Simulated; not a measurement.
**Band-structure calculation of In4Sb3As (part 2 of 2)**

Continued. System: In4Sb3As (Pm, 8 atoms in the cell). Method: DFT, PBE, plane waves, PAW, no spin polarisation; cutoff 420 eV, 4×6×4 k-mesh, Fermi–Dirac smearing of 0.02 eV. The structure was built on a prototype by a generator; it need not be a known phase. The geometry comes from this level: r2SCAN.

Geometry of the input (Å; fractional positions):
```
7.4809  0.0000  -0.0022
0.0000  4.5489  0.0000
-0.0023  0.0000  7.8728
As -0.0027  0.0000  0.3310
Sb 0.0024  0.5000  0.8343
Sb 0.4991  0.5000  0.1731
Sb 0.5034  0.0000  0.6618
In 0.3540  0.0000  0.3336
In 0.3805  0.5000  0.8348
In 0.8808  0.5000  0.1791
In 0.8825  0.0000  0.6523
```

Output, continued
```
  k-point 39: bands = ["-28.1975", "-28.1945", "-28.1904", "-28.1903", "-28.1846", "-21.3820", "-21.3791", "-21.3746", "-21.3643", "-21.3620", "-21.3601", "-21.3560", "-21.3552", "-21.3384", "-21.3376", "-21.3220", "-21.3191", "-21.3188", "-21.3037", "-21.3017", "-7.6055", "-7.5450", "-7.5130", "-7.4613", "-7.4610", "-7.4471", "-7.4395", "-7.4248", "-7.4192", "-7.3869", "-7.3741", "-7.3569", "-7.3459", "-7.3408", "-7.3361", "-7.3216", "-7.3200", "-7.3171", "-7.2747", "-7.2686", "-3.2477", "-1.8455", "-1.8167", "-1.8116", "1.3822", "1.4954", "1.5501", "1.5518", "5.0338", "5.1458", "5.3185", "5.4314", "5.4689", "5.4848", "5.5503", "5.6292", "8.0162", "8.1631", "8.2305", "8.2337", "9.6079", "9.7318"]
```

File rho_z.tsv
```
# z_ang	rho[e/angstrom^3]
# format = dft-planar-average/11
# lattice	7.480851153	0.000000000	-0.002192339
# lattice	0.000000000	4.548897928	0.000000000
# lattice	-0.002332643	0.000000000	7.872820501
# sites	8
# site	33	-0.021082004	0.000000000	2.605841451
# site	51	0.015710538	2.274448964	6.568009333
# site	51	3.733435016	2.274448964	1.362052767
# site	51	3.764250001	0.000000000	5.209087756
# site	49	2.647792678	0.000000000	2.625607973
# site	49	2.844505203	2.274448964	6.571392605
# site	49	6.588768321	2.274448964	1.407864084
# site	49	6.600268713	0.000000000	5.133752851
0.000000	7.878180e-2
0.145793	8.022156e-2
0.291586	8.875501e-2
0.437379	1.066572e-1
0.583172	1.402972e-1
0.728965	2.040388e-1
0.874758	3.169192e-1
1.020551	4.842107e-1
1.166344	6.713028e-1
1.312137	8.028762e-1
1.457930	8.139311e-1
1.603723	7.106953e-1
1.749516	5.659827e-1
1.895309	4.594061e-1
2.041102	4.384354e-1
2.186895	5.200128e-1
2.332688	6.847713e-1
2.478481	8.515783e-1
2.624274	9.034997e-1
2.770067	7.897503e-1
2.915860	5.779269e-1
3.061653	3.752237e-1
3.207446	2.357241e-1
3.353239	1.562266e-1
3.499031	1.148739e-1
3.644824	9.387960e-2
3.790617	8.436097e-2
3.936410	8.347237e-2
4.082203	9.100212e-2
4.227996	1.091953e-1
4.373789	1.446639e-1
4.519582	2.096889e-1
4.665375	3.186083e-1
4.811168	4.759250e-1
4.956961	6.548362e-1
5.102754	7.882538e-1
5.248547	8.075994e-1
5.394340	7.063251e-1
5.540133	5.499019e-1
5.685926	4.183273e-1
5.831719	3.561137e-1
5.977512	3.735549e-1
6.123305	4.667370e-1
6.269098	6.148615e-1
6.414891	7.602010e-1
6.560684	8.202632e-1
6.706477	7.499979e-1
6.852270	5.843247e-1
6.998063	4.021884e-1
7.143856	2.607328e-1
7.289649	1.723725e-1
7.435442	1.236140e-1
7.581235	9.762479e-2
7.727028	8.409335e-2
```

File v_z.tsv
```
# z_ang	v_es[eV]	v_tot[eV]
# format = dft-planar-average/11
# xc	pbe
# density_cutoff_ev	1680
# datasets	As=:simpson_from_first_knot:soft	Sb=:simpson_from_first_knot:soft	In=:simpson_from_first_knot:soft
# lattice	7.480851153	0.000000000	-0.002192339
# lattice	0.000000000	4.548897928	0.000000000
# lattice	-0.002332643	0.000000000	7.872820501
# sites	8
# site	33	-0.021082004	0.000000000	2.605841451
# site	51	0.015710538	2.274448964	6.568009333
# site	51	3.733435016	2.274448964	1.362052767
# site	51	3.764250001	0.000000000	5.209087756
# site	49	2.647792678	0.000000000	2.625607973
# site	49	2.844505203	2.274448964	6.571392605
# site	49	6.588768321	2.274448964	1.407864084
# site	49	6.600268713	0.000000000	5.133752851
0.000000	9.512557e0	3.334885e0
0.145793	9.432015e0	3.237740e0
0.291586	9.020095e0	2.719198e0
0.437379	8.224594e0	1.660842e0
0.583172	7.076370e0	6.233437e-2
0.728965	5.783883e0	-1.845660e0
0.874758	4.572899e0	-3.767010e0
1.020551	3.569466e0	-5.466496e0
1.166344	2.817296e0	-6.822927e0
1.312137	2.293732e0	-7.812442e0
1.457930	1.943765e0	-8.479796e0
1.603723	1.671612e0	-8.929699e0
1.749516	1.360101e0	-9.299346e0
1.895309	1.148410e0	-9.488855e0
2.041102	1.313339e0	-9.270835e0
2.186895	1.907322e0	-8.611380e0
2.332688	2.711290e0	-7.708910e0
2.478481	3.408570e0	-6.835505e0
2.624274	3.896682e0	-6.067279e0
2.770067	4.264652e0	-5.302662e0
2.915860	4.643993e0	-4.404975e0
3.061653	5.190740e0	-3.240885e0
3.207446	6.021400e0	-1.756827e0
3.353239	7.112262e0	-6.282281e-2
3.499031	8.229832e0	1.534312e0
3.644824	9.017130e0	2.619405e0
3.790617	9.347408e0	3.059013e0
3.936410	9.328924e0	3.040246e0
4.082203	8.972693e0	2.598985e0
4.227996	8.189659e0	1.578752e0
4.373789	7.022396e0	-2.780424e-2
4.519582	5.724232e0	-1.928814e0
4.665375	4.532019e0	-3.797049e0
4.811168	3.578020e0	-5.403166e0
4.956961	2.897189e0	-6.643905e0
5.102754	2.462902e0	-7.505623e0
5.248547	2.222292e0	-8.022056e0
5.394340	2.125971e0	-8.243545e0
5.540133	2.091764e0	-8.278871e0
5.685926	2.014308e0	-8.281132e0
5.831719	1.924007e0	-8.308027e0
5.977512	1.927645e0	-8.336195e0
6.123305	1.996742e0	-8.360174e0
6.269098	2.059384e0	-8.348807e0
6.414891	2.146985e0	-8.206724e0
6.560684	2.332025e0	-7.825744e0
6.706477	2.677634e0	-7.126857e0
6.852270	3.239933e0	-6.063129e0
6.998063	4.061874e0	-4.618816e0
7.143856	5.141414e0	-2.849994e0
7.289649	6.401292e0	-9.226886e-1
7.435442	7.666639e0	8.841686e-1
7.581235	8.678577e0	2.256001e0
7.727028	9.279283e0	3.037494e0
```

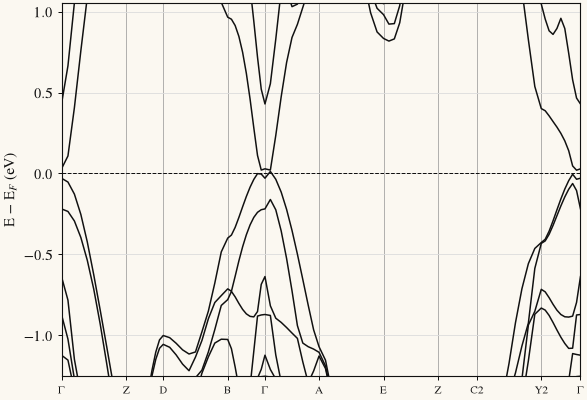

Band structure along Γ–Z–D–B–Γ–A–E–Z–C2–Y2–Γ, with energies from the Fermi level.

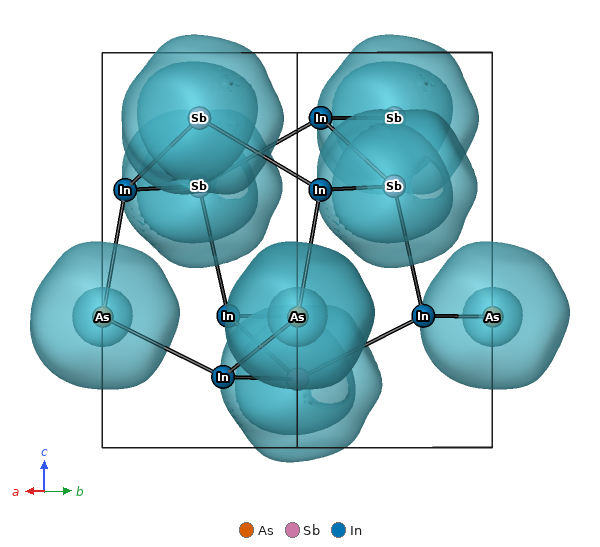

Isosurface of the electron localisation function at 0.5 (cyan), seen along [110]. Only the valence region is drawn (cores and ρ < 0.01 e/Å³ removed). Sticks mark near contacts. The outline is the cell set on symmetry axes. In–Sb (2.81 Å): the ELF peaks at about 0.65 between the atoms. Core electrons are frozen (PAW), so the fields are smoothed inside the atomic spheres.

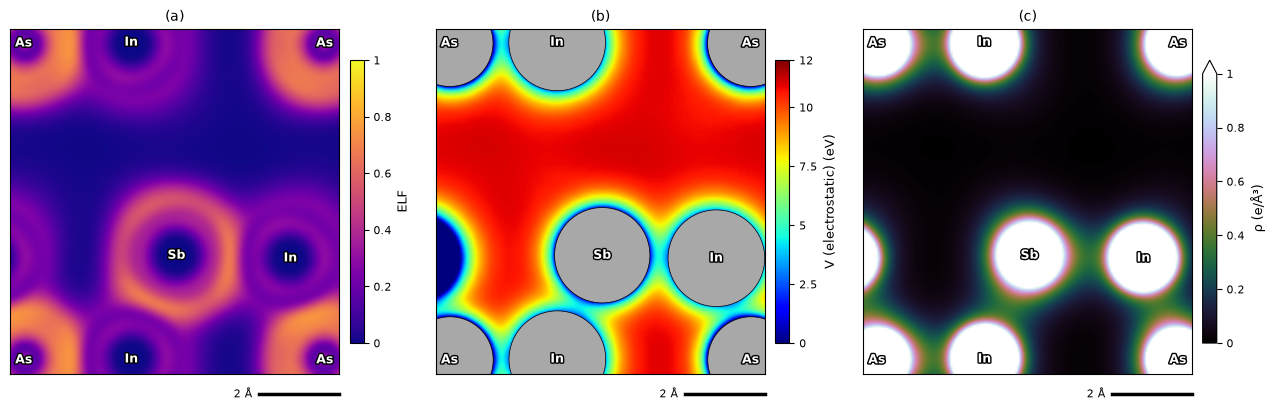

(a) electron localisation function; (b) electrostatic potential (local pseudopotential plus Hartree) felt by an electron; (c) valence electron density on the (010) plane of the conventional cell. Grey discs, where drawn, cover atomic cores. The section cuts through As, Sb and In sites. In–Sb (2.81 Å): the density is about 0.36 e/Å³ at the midpoint; the ELF peaks at about 0.65 between the atoms. In–Sb (2.84 Å): the density is about 0.35 e/Å³ at the midpoint; the ELF peaks at about 0.65 between the atoms. Away from the nuclei the density in this plane falls to 0.006 e/Å³ at its lowest. Outside the cores the potential energy rises away from the atoms and is highest about 2.7 Å from the nearest atoms; outside the discs it spans about 10 eV, and its zero is arbitrary.

Time and hardware: the PBE band structure behind this (8 atoms in its input) took 28 s on 4 threads of Intel Xeon Platinum 8488C (Sapphire Rapids), with a peak memory of 1.5 GiB. Command: `dft run input.yaml --threads 4 --pin off --max-ram 6451MiB --backend cpu --events-out ev --progress --plain --runs-dir out`. The host was shared with other jobs. The program was a development build.
